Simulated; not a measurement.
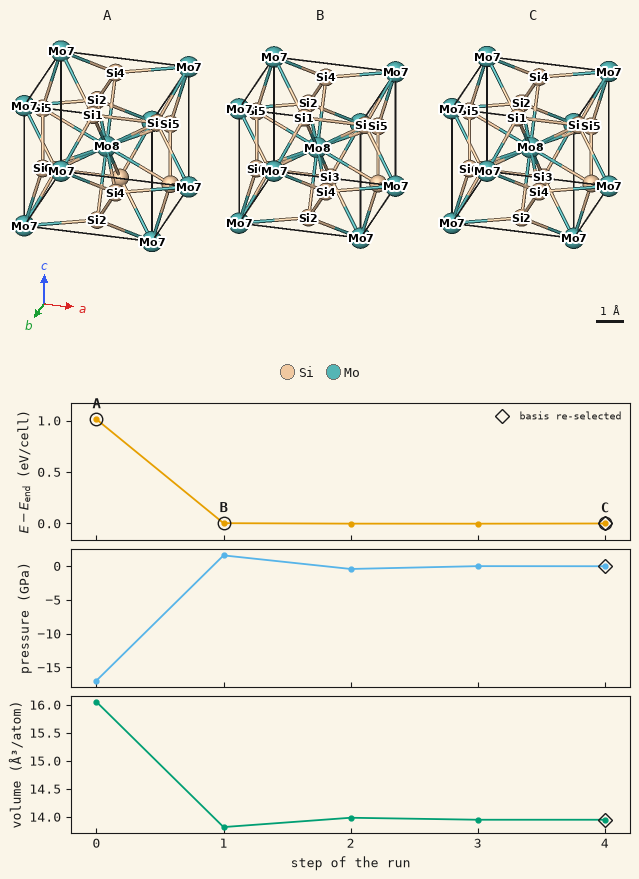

Frames of a relaxation of solid Si$_{3}$Mo (a generated structure, set up in Pm-3n) (coarse preliminary run), marked on the history of the run. A ball-and-stick model of the cell of the calculation, seen from a free direction.

Level of theory: DFT PBE, scalar-relativistic, plane waves, PAW. Set-up: plane-wave cutoff 420 eV; k-point mesh 4 × 4 × 4; occupations gaussian; smearing width 0.1 eV; no spin polarisation; cell and atoms relaxed; force threshold 0.04 eV/Å; at most 70 steps.

What happens along the run?

Answer. After 3 accepted moves (4 points after the start) the energy has fallen by 1.012 eV per cell of the calculation. All forces vanish by symmetry, so only the cell relaxes. The pressure goes from −16.94 to −0.02 GPa. At 1 point the geometry stayed and the basis and grid were re-selected for the new cell (energy shift of 1.9 meV per cell of the calculation at most each time). No atom moves by more than 0.005 Å relative to the cell. The volume changes by −13.1 %, with a = b = c 5.045 → 4.814 Å (−4.6 %). Some distances before and after: Si1–Mo7 2.820 → 2.691 Å, Si1–Si3 2.523 → 2.407 Å. The space group stays Pm-3n (No. 223). The run took 20 s on 1 thread of Intel(R) Xeon(R) Processor @ 2.70GHz, with other jobs on the host, peak memory 0.4 GiB. Energy changes below include the shifts from bases selected anew. From step 0 to 1: volume −13.9 %, energy −1.009 eV per cell of the calculation. From step 1 to 4: volume +0.9 %, energy −3.0 meV per cell of the calculation.

| step | E − E(0), meV/atom | pressure, GPa | volume, Å³/atom | note |
| --- | --- | --- | --- | --- |
| 0 | 0.00 | -16.94 | 16.054 |  |
| 1 | -126.18 | 1.58 | 13.818 |  |
| 2 | -126.74 | -0.43 | 13.985 |  |
| 3 | -126.80 | -0.01 | 13.949 |  |
| 4 | -126.56 | -0.02 | 13.949 | same geometry, new basis |
